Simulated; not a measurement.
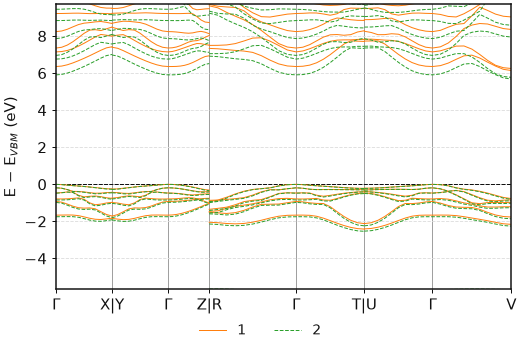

Band structures of LiBH₄, space group P1, 12 atoms in the cell, by two methods on the same cell. Each is counted from its own valence-band top.

### Which curve is which? The methods: LDA, PBE.

1 is PBE; 2 is LDA. PBE gives a gap of 6.14 eV along the path and LDA gives a gap of 5.68 eV along the path.

Settings. PBE: DFT PBE, scalar-relativistic, plane waves, PAW, no spin polarisation, 6×6×4 k mesh, 420 eV cutoff, Gaussian smearing of 0.02 eV. LDA: DFT LDA, scalar-relativistic, plane waves, PAW, no spin polarisation, 6×6×4 k mesh, 420 eV cutoff, Gaussian smearing of 0.02 eV.

The structure is an invented one, so it need not be a known or stable phase.

Of two timed runs behind this (inputs of 12 atoms), the shorter needed 33 s of wall time and the longer 36 s, on 4 threads of Arm Neoverse V1. The hosts were shared with other jobs. The program was a development build.
